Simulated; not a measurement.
## Electronic structure of ThAs$_{2}$ in real space

The calculation's input:

```
crystal:
  lattice:
    - [0.0, 3.4447519094, 3.4447519094]
    - [3.4447519094, 0.0, 3.4447519094]
    - [3.4447519094, 3.4447519094, 0.0]
  atoms:
    - { symbol: Th, position: [0.0, 0.0, 0.0] }
    - { symbol: As, position: [0.25, 0.25, 0.25] }
    - { symbol: As, position: [0.75, 0.75, 0.75] }
basis:
  ecutwfc: 420
  ecutrho_ratio: 4
kpoints:
  mp_grid: { grid: [8, 8, 8] }
hamiltonian:
  xc: lda
scf:
  occupations: { method: gaussian, width: 0.05 }
output:
  forces: true
  stress: true
  eigenvalues: true
  write_density: true
  write_potential: true
  elf: true
  volumetric_format: npy
```

Run with:

```sh
dft run input.yaml --threads 4 --pin off --max-ram 4096MiB --backend cpu --events-out ev --progress --plain --runs-dir out
```

Below, planes, directions and counts refer to the conventional cell (a = 6.89 Å, b = 6.89 Å, c = 6.89 Å, α = 90.00°, β = 90.00°, γ = 90.00°).

Space group Fm-3m; started from the fluorite prototype, which need not be the ambient phase; changed on purpose from its base cell (volume × 1.040); computed pressure about −3 GPa in this cell.

Theory: DFT LDA, scalar-relativistic, plane waves, PAW.

In a PAW calculation such maps are meaningful between the atoms, not at the nuclei.

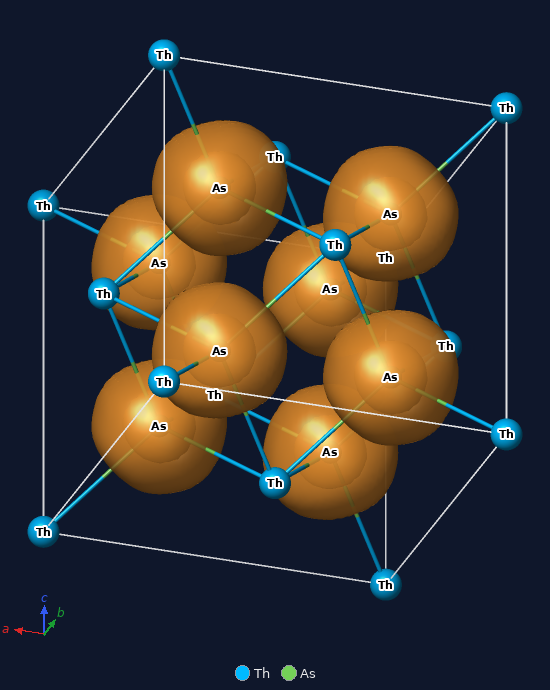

Figure 1. Isosurface of the ELF at 0.6 (orange), seen at an oblique angle. Core shells and regions of very low density are left out. Sticks mark near contacts.

### Where are the electrons localised?

The surface consists of eight regions wrapped around As (the valence shell of each), counted in one cell of 12 atoms. Any copies at cell faces, edges or corners count once. Profiles from the grid: Th–As (2.98 Å): the ELF is about 0.35 at the midpoint.

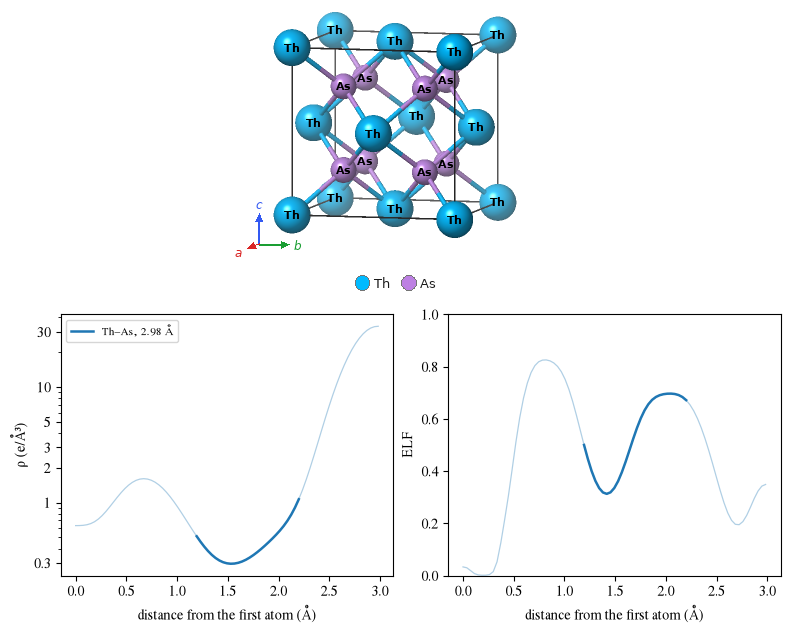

Figure 2. Valence pseudo-density and ELF along straight lines between neighbouring atoms. Thin, pale parts lie inside the atomic spheres. The structure is drawn too.

### What can be read from the curves?

Th–As (2.98 Å): ρ at the midpoint is about 0.3 e/Å³; the ELF is about 0.35 at the midpoint.

### Does the calculation give a band gap?

It has no gap at the Fermi level in this calculation.

Time and hardware: the LDA single point behind this (3 atoms in its input) took 3.3 s on 4 threads of Arm Neoverse N1, with a peak memory of 0.47 GiB. The host was shared, so the time is rough. The program was a development build.
